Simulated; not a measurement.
```
CELL_PARAMETERS angstrom
5.08414 0.00000 0.00000
0.00000 5.08414 0.00000
0.00000 0.00000 10.16828
ATOMIC_POSITIONS crystal
V 0.00000 0.00000 0.00000
Br 0.50000 0.00000 0.00000
Br 0.00000 0.00000 0.25000
Br 0.00000 0.50000 0.00000
V 0.00000 0.00000 0.50000
Br 0.50000 0.00000 0.50000
Br 0.00000 0.00000 0.75000
Br 0.00000 0.50000 0.50000
```

Space group Pm-3m (the run itself found P4/mmm); started from the ReO3 prototype, which need not be the ambient phase; spin-polarised.

These are results of DFT PBE, scalar-relativistic, plane waves, PAW, not measurements.

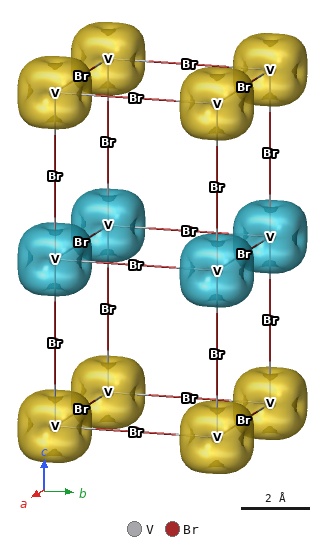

VBr3. Isosurfaces of the magnetisation density (up minus down) at +0.05 (yellow) and −0.05 e/Å³ (cyan), seen slightly off an axis. Sticks mark near contacts.

In a PAW calculation such maps are meaningful between the atoms, not at the nuclei.

### Where is the spin, and how is it ordered?

The largest spin moments sit on V: +1.8 μB and −1.8 μB in one cell of 8 atoms: antiferromagnetic in this solution, which needn't be the ground state, with some nearest magnetic neighbours parallel and some opposed. The cell of the calculation (8 atoms) carries 0.0 μB of net spin moment.

Run time: the PBE single point behind this (8 atoms in its input) took 40 s (wall time) on 2 threads of Arm Neoverse V1, with a peak memory of 0.95 GiB. Launch command: `dft run input.yaml --threads 2 --pin off --max-ram 2662MiB --backend cpu --events-out ev --progress --plain --runs-dir out`. The host was shared with other jobs. The program was a development build.
